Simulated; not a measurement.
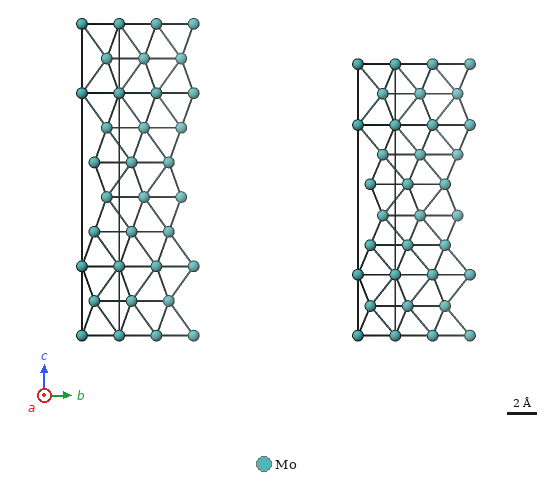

Two geometries of crystalline Mo (built on the samarium (9R)_166 type) (coarse preliminary run), drawn at one scale. One is the start of a relaxation, the other its converged end. A ball-and-stick model of the conventional cell (3 times the calculation's cell), repeated 1 × 3 × 1 with one cell outlined, seen along the a axis. Lengths and directions refer to the drawn axes.

The calculation used DFT PBE, scalar-relativistic, plane waves, PAW. (plane-wave cutoff 420 eV; k-point mesh 6 × 6 × 6; occupations gaussian; smearing width 0.1 eV; no spin polarisation; cell and atoms relaxed; force threshold 0.04 eV/Å; at most 70 steps)

Question: Which of the two is the end point?

Answer: The right one is the relaxed one. Case: samarium (9R) type (R-3m, No. 166). The largest moves relative to the cell, 0.040 Å, are those of Mo atoms. The drawn cell changes as follows: a = b 2.980 → 2.989 Å (+0.3 %), c 21.605 → 18.816 Å (−12.9 %); the volume changes by −12.4 %. Near-neighbour distances that change, for instance: Mo–Mo 2.954 → 2.680 Å, Mo–Mo 2.953 → 2.773 Å, Mo–Mo 2.980 → 2.989 Å. The space group stays R-3m (No. 166). Over 7 accepted moves (10 points after the start) the energy falls by 239 meV per atom. Largest force component: 0.14 eV/Å at the start, 0.0084 eV/Å at the end. The pressure goes from −24.98 to −0.13 GPa. The line search rejected the trial steps at points 4, 8 of the run, counted from 0. At 1 point the geometry stayed and the basis and grid were re-selected for the new cell (energy shift of 0.4 meV per atom at most each time).

Run time: the PBE cell relaxation behind this (3 atoms in its input) took 43 s on one thread (processor not recorded). The program was a development build.
